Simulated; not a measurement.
**BaThO3: density, localisation and related maps**

```
CELL_PARAMETERS angstrom
4.59286 0.00000 0.00000
0.00000 4.59286 0.00000
0.00000 0.00000 4.59286
ATOMIC_POSITIONS crystal
Ba 0.00000 0.00000 0.00000
Th 0.50000 0.50000 0.50000
O 0.00000 0.50000 0.50000
O 0.50000 0.50000 0.00000
O 0.50000 0.00000 0.50000
```

Space group Pm-3m; started from the perovskite prototype; computed pressure about −2 GPa in this cell.

Theory: DFT HSE06, scalar-relativistic, plane waves, PAW.

The density is the valence pseudo-density of a PAW calculation; it isn't the true density close to the nuclei.

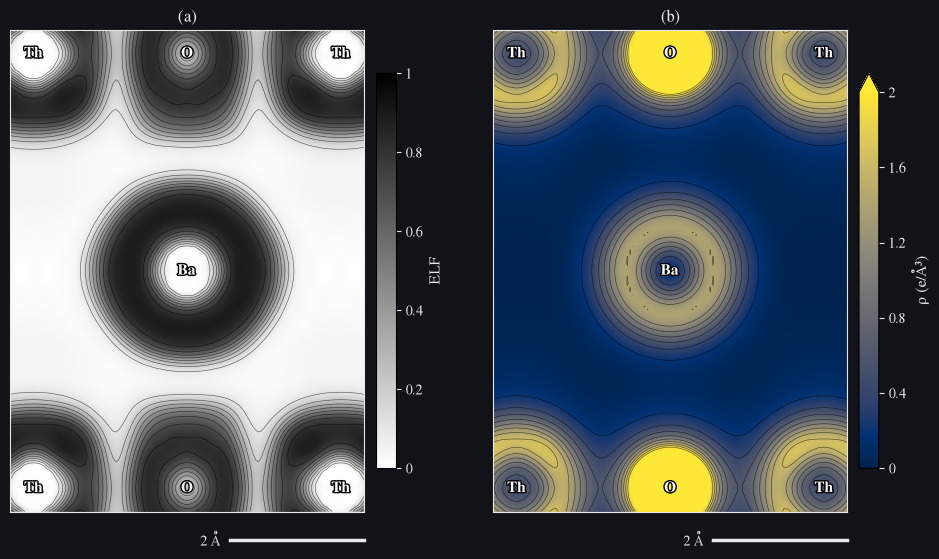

Figure 1. (a) ELF; (b) valence pseudo-density on the (011̄) plane of the conventional cell.

Describe what can be read from this map.

Atoms in the plane: Ba, Th and O. Th–O (2.30 Å): ρ is about 0.65 e/Å³ halfway; the ELF is about 0.30 at the midpoint; no localised pair shows between them. Ba–O (3.25 Å): the density is about 0.08 e/Å³ at the midpoint; the ELF is about 0.05 at the midpoint (a largely ionic contact). Between the atoms the lowest density in this plane is 0.01 e/Å³. The features right at Ba and Th lie inside the PAW spheres, where the map follows smoothed inner orbitals and isn't to be read closely.

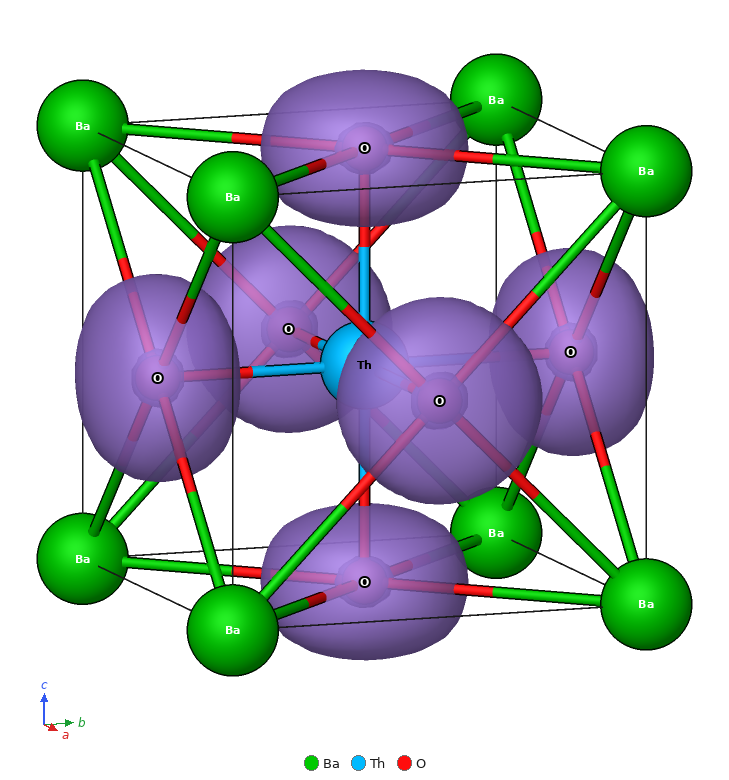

Figure 2. Isosurface of the electron localisation function at 0.6 (purple), seen slightly off an axis. Core shells and regions of very low density are left out. Sticks mark near contacts.

Describe the localisation domains.

The ELF exceeds this value in three regions wrapped around O (the valence shell of each), counted in one cell of 5 atoms. Regions shared between cells count once.

Does the calculation give a band gap?

It is gapped, with a Kohn–Sham gap of 4.6 eV on the k-point mesh, an upper bound to the gap of this method.

A run of the HSE06 single point behind this (5 atoms in its input) took 9.7 s on 4 threads of AMD EPYC 9R45 (Zen 5), with a peak memory of 1.8 GiB. Command: `dft run input.yaml --threads 4 --pin off --max-ram 8192MiB --backend cpu --events-out ev --progress --plain --runs-dir out`. The host was shared with other jobs. The program was a development build.
